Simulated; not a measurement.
System: EuF2, space group I4/mmm, 3 atoms in the cell, MoSi2 type.

Space group I4/mmm (No. 139). a = 3.445 Å, b = 3.445 Å, c = 7.472 Å, α = 90.00°, β = 90.00°, γ = 90.00°
| atom | site | symmetry | x | y | z |
| --- | --- | --- | --- | --- | --- |
| Eu | 2a | 4/mmm | 0.0000 | 0.0000 | 0.0000 |
| F | 4e | 4mm | 0.0000 | 0.0000 | 0.3408 |

DFT PBE+U, scalar-relativistic, plane waves, PAW, Ueff = 6 eV on Eu f, spin-polarised, 8×8×8 k mesh, 420 eV cutoff.

How will the Eu f shell be filled?

Counting eigenvalues over 0.6 as filled, Eu has 7 filled f states (f⁷), 7 up and 0 down; the eigenvalues sum to 7.0.

The structure was built from a prototype or by substitution, so it need not be a known phase. The k mesh is coarse for this system. Spin-orbit coupling is left out, which matters for Eu. Open shells can settle in several states, and this one need not be the lowest.

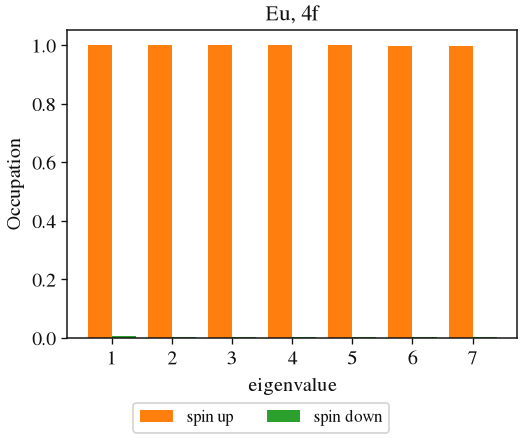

Eigenvalues of the local occupation matrix of the f shell (Löwdin-orthogonalised atomic projectors).

The run behind this (3 atoms in its input, 2 SCF iterations) needed 4.1 s on 2 threads of Arm Neoverse V2, with a peak memory of 0.43 GiB. The host was shared with other jobs. The program was a development build.
